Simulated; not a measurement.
## Electronic structure of ScAlN2 in real space

```
Sc Al N
1.0
     2.97719    0.00000    0.00000
     0.00000    3.24130    0.00000
     0.00000    0.00000    5.36211
Sc Al N
1 1 2
Direct
  0.00000 0.00000 0.00000
  0.50000 0.50000 0.50000
  0.00000 0.50000 0.26299
  0.00000 0.50000 0.73701
```

Space group Pmmm; a structure generated by program, which may or may not match a known phase.

Computed with an electronic-structure code, DFT PBE, scalar-relativistic, plane waves, PAW.

Core electrons are frozen (PAW), and the valence fields are smoothed inside the atomic spheres.

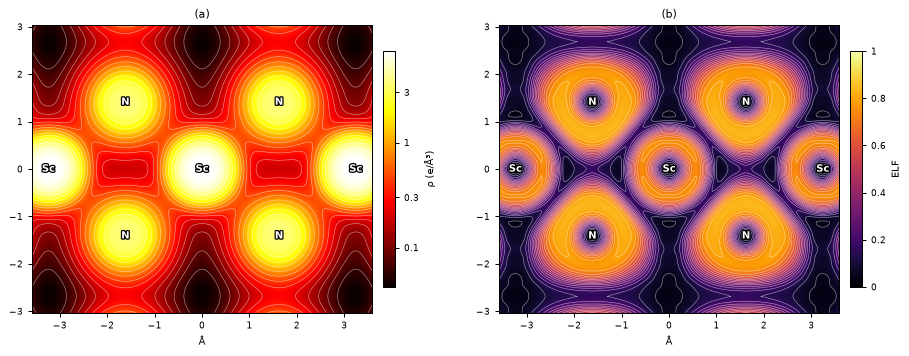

Figure 1. (a) valence charge density (pseudo); (b) ELF on the (100) plane of the conventional cell.

Describe what can be read from this map.

Answer.
- Atoms in the plane: Sc and N.
- Sc–N (2.15 Å): the density is about 0.51 e/Å³ at the midpoint; the ELF peaks at about 0.85 in the valence shell of N, 0.7 Å from its nucleus, and is about 0.20 at the midpoint (no shared electron pair shows on this line).
- Between the atoms the lowest density in this plane is 0.04 e/Å³.
- The features right at Sc lie inside the PAW spheres, where the map follows smoothed inner orbitals and isn't to be read closely.

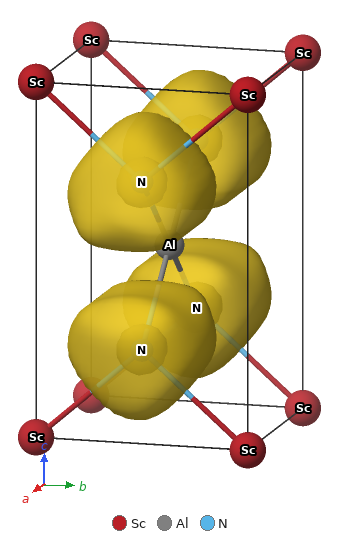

Figure 2. Isosurface of the electron localisation function at 0.6 (yellow), seen slightly off an axis. Only the valence region is drawn (cores and ρ < 0.01 e/Å³ removed). Sticks mark near contacts.

Where are the electrons localised?

Answer. The ELF exceeds this value in two regions on N in which the atom's valence shell and bonds are merged, counted in one cell of 4 atoms. Any copies at cell faces, edges or corners count once.


Al–N (1.96 Å): the ELF peaks at about 0.85 in the valence shell of N, 0.8 Å from its nucleus, and is about 0.80 at the midpoint.

Does the calculation make it a metal, or give it a gap?

Answer. It has no gap at the Fermi level at this level of theory.

The PBE cell relaxation behind this (4 atoms in its input) needed 87 s (wall time) on one thread of Arm Neoverse V2, with a peak memory of 0.6 GiB. Launch command: `dft run input.yaml --threads 1 --pin off --max-ram 2560MiB --backend cpu --events-out ev --progress --plain --runs-dir out`. The host was shared with other jobs. The program was a development build.
